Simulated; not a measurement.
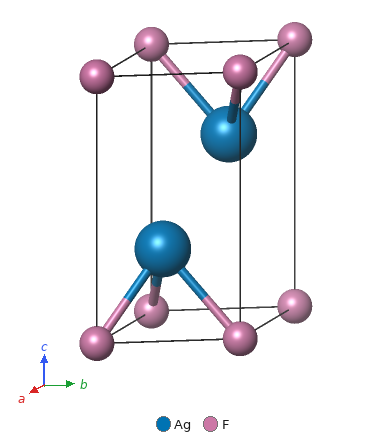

The image is a ball-and-stick drawing of a crystal, viewed slightly off an axis. Thin lines show the conventional unit cell, with boundary atoms drawn in all their periodic places. Cell: a = 3.05 Å, b = 3.05 Å, c = 5.79 Å, α = 90.00°, β = 90.00°, γ = 120.00°.

Origin of the cell: a structure as deposited in the Crystallography Open Database. Earlier steps of the study may have refined or changed the cell and positions. The program was used for an electronic-structure calculation on it.

### Give a description of the structure.

The material is Ag2F. Its lattice is primitive hexagonal, its space group P-3m1 (No. 164). The cell comprises 1 formula unit: 2 Ag, 1 F. Each Ag has three F in a trigonal pyramidal arrangement at about 2.5 Å. The F atoms are each bonded to six Ag at about 2.5 Å. Not all metal-metal contacts are counted. The bonds build Ag2F layers parallel to (001).

Setup: unnamed code, DFT PBE, scalar-relativistic, plane waves, PAW; an energy cutoff of 420 eV, an 18×18×8 mesh of k-points, Gaussian smearing of 0.1 eV, no spin polarisation.

### How large a gap does the method give, if there is one?

A metal: bands cross the Fermi level.

### What charge does Bader's analysis assign to each element?

Ag +0.36 e; F -0.72 e.

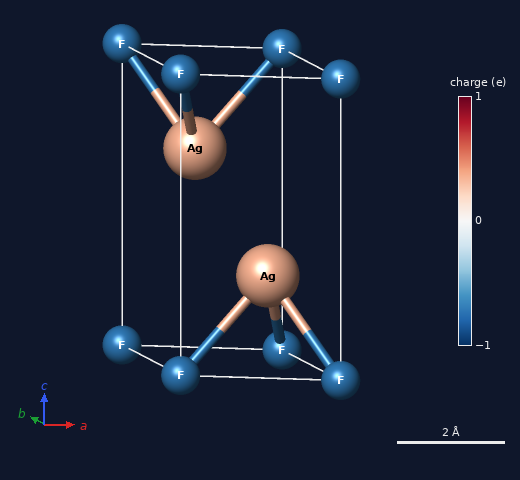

The atoms coloured by those charges. The run's cell of 3 atoms is drawn.

### Is this an equilibrium geometry for the method given?

Yes. All forces vanish to within 0.01 eV/Å. The pressure is 0.0 GPa, close to zero.

The PBE single point behind this (3 atoms in its input) took 45 s (wall time) on one thread of Arm Neoverse V2, with a peak memory of 0.63 GiB. Command: `dft run input.yaml --threads 1 --pin off --max-ram 2560MiB --backend cpu --events-out ev --progress --plain --runs-dir out`. The host was shared, so the time is rough. The program was a development build.
